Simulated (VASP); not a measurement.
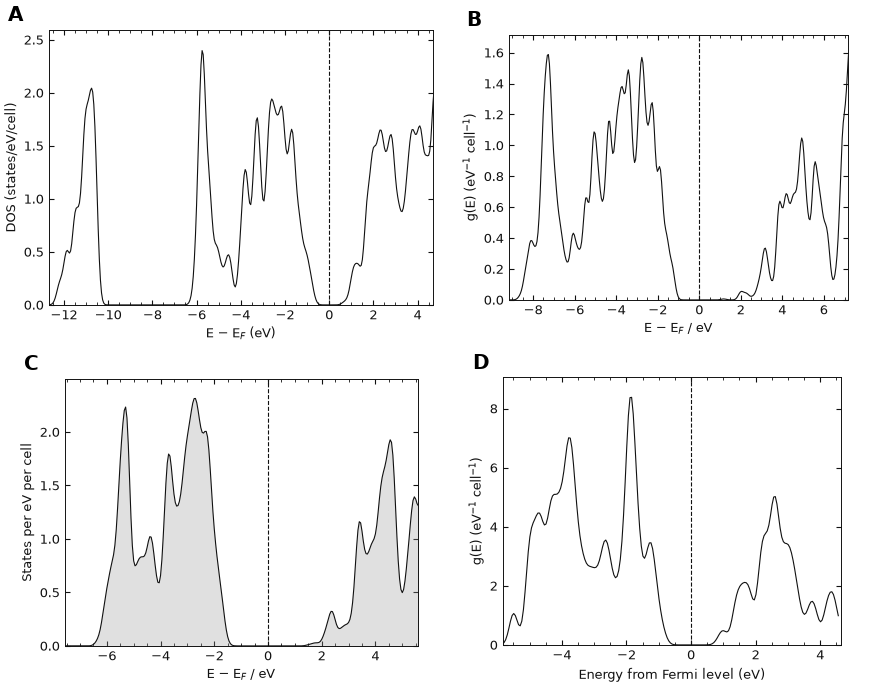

Four computed total densities of states (energies from the Fermi level, put mid-gap where there is a gap; curves built from the levels of the k mesh are broadened by Gaussians of 0.3 to 0.4 eV).

Question: Match each plot to its system.
1. SrTiO₃, space group P4/mmm (No. 123), 5 atoms in the cell, cubic perovskite type, epitaxial (xy) strain +4.0%; PBE, VASP
2. AlAs, space group I-4m2 (No. 119), 2 atoms in the cell, zincblende type, uniaxial (z) strain +4.0%; PBE, VASP
3. GaN, space group F-43m (No. 216), 2 atoms in the cell, zincblende type, hydrostatic strain −1.0%; r2SCAN, VASP
4. MgS, space group I4/mmm (No. 139), 2 atoms in the cell, rocksalt type, epitaxial (xy) strain +3.0%; r2SCAN, VASP

Answer: A is 2 (AlAs: gap 1.4 eV, 2 atoms in the cell); B is 3 (GaN: gap 2.4 eV, 2 atoms in the cell); C is 4 (MgS: gap 3.1 eV, 2 atoms in the cell); D is 1 (SrTiO₃: gap 1.7 eV, 5 atoms in the cell).

Wall time of the runs: PBE single point (2 runs, 2 to 5 atoms), 24 to 64 s each; r2SCAN single point (2 runs, 2 atoms), 52 to 76 s each. They ran on one MPI rank of Intel Xeon Platinum 8488C. Launch command: `mpirun -np 1 vasp_std`. This isn't a like-for-like benchmark. The hosts were shared, so the times are rough.
